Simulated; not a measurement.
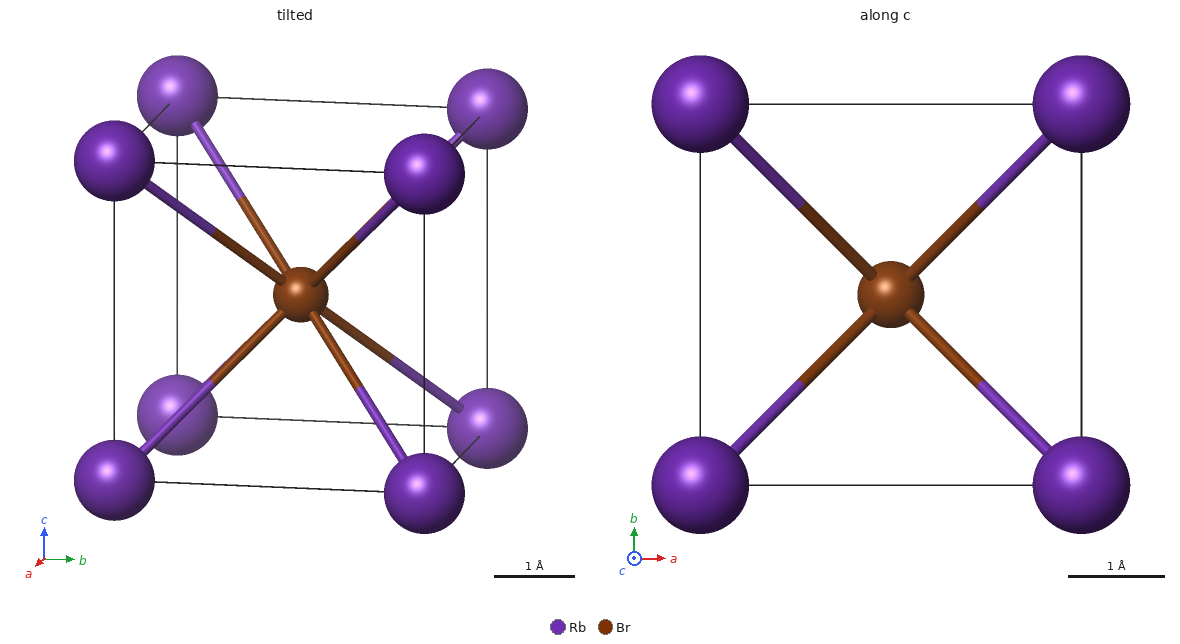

The image is a ball-and-stick drawing of a crystal, viewed slightly off an axis and along the c axis. The conventional unit cell is drawn as a box.

RbBr, space group P4/mmm (No. 123), a = 3.998 Å, b = 3.998 Å, c = 4.128 Å, α = 90.00°, β = 90.00°, γ = 90.00°. The cell started as a structure type filled with these elements by a generator (whether the compound takes this form wasn't checked). The cell was then strained or its atoms displaced on purpose. It was run through an electronic-structure code as a DFT input.

This one geometry was computed with an electronic-structure code (DFT, plane waves, PAW) at three levels of theory: HSE06, r2SCAN and PBE. It was relaxed with r2SCAN and then strained.

Q: How does the band gap change with the level of theory?

A: PBE: a gap of 4.24 eV, indirect; r2SCAN: a gap of 5.01 eV, indirect; HSE06: a gap of 5.44 eV, indirect.

Q: Collect the results in a table.

A:
| level | cutoff (eV) | k-mesh of the run's cell | gap (eV) | pressure (GPa) |
| --- | --- | --- | --- | --- |
| HSE06 | 420 | 4×4×4 | 5.44 | 1.7 |
| r2SCAN | 500 | 6×6×6 | 5.01 | 1.3 |
| PBE | 420 | 6×6×6 | 4.24 | 2.1 |

Gaps are taken on the k-mesh, the band path or extra points of each run.

Wall times with 2 atoms in the input: PBE single point, 2.8 s; r2SCAN single point, 5.1 s; HSE06 single point, 57 s. They ran on 4 threads (processor not recorded). Launch command: `dft run input.yaml --threads 4 --pin off --max-ram 3686MiB --backend cpu --events-out ev --progress --plain --runs-dir out`. This isn't a like-for-like benchmark. The program was a development build.
